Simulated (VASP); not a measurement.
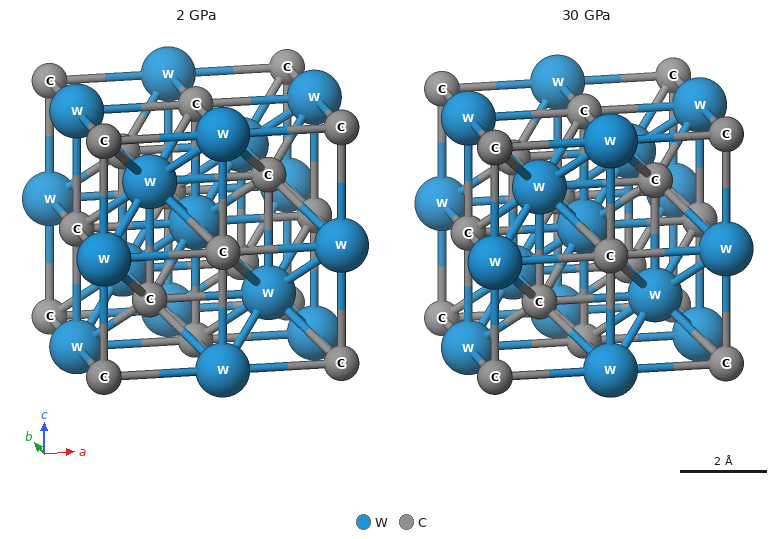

A crystal of WC (a generated structure, set up in Fd-3m), relaxed (cell and atoms) at several target pressures. The picture shows the first and the last member. The picture is a ball-and-stick view of the conventional cell (4 times the calculation's cell), seen slightly off an axis. Lengths and directions refer to the drawn axes.

Computed with VASP 6.6.1: LDA, VASP PAW LDA potentials, recommended. Set-up: plane-wave cutoff 600 eV; k-point mesh 6 × 6 × 6; occupations fermi-dirac; smearing width 0.05 eV; no spin polarisation.

```
pressure (GPa)  volume (Å³/atom)  a (Å)
             2            11.452  5.680
             5            11.338  5.661
            10            11.161  5.631
            20                 ?      ?
            30            10.547  5.526
```

Question: Fill in the missing row.

Answer: A parabola through three neighbouring rows (5, 10, 30) gives, with Lagrange weights, (−0.8000)(11.338) + (1.5000)(11.161) + (0.3000)(10.547) = 10.835 Å³/atom. The calculation gives 10.829 Å³/atom (a = 5.575 Å). The estimate is 0.006 Å³/atom too high. From the first member to the last: C–W 2.840 → 2.763 Å, W–W 2.459 → 2.393 Å, C–W 2.459 → 2.393 Å.

The whole series:

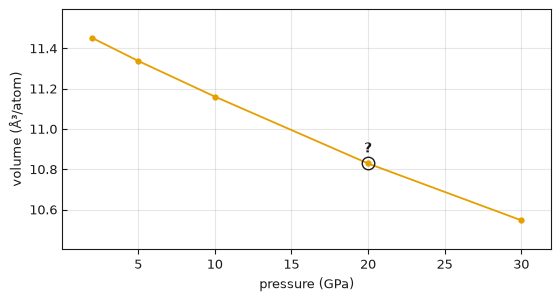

Cost: 5 timed runs behind this (LDA cell relaxation; inputs of 4 atoms) took 54 to 75 s of wall time each (median 63 s), on one MPI rank of Intel Xeon Platinum 8488C (Sapphire Rapids). Launch command: `mpirun -np 1 vasp_std > vasp.out`. The hosts were shared, so the times are rough.
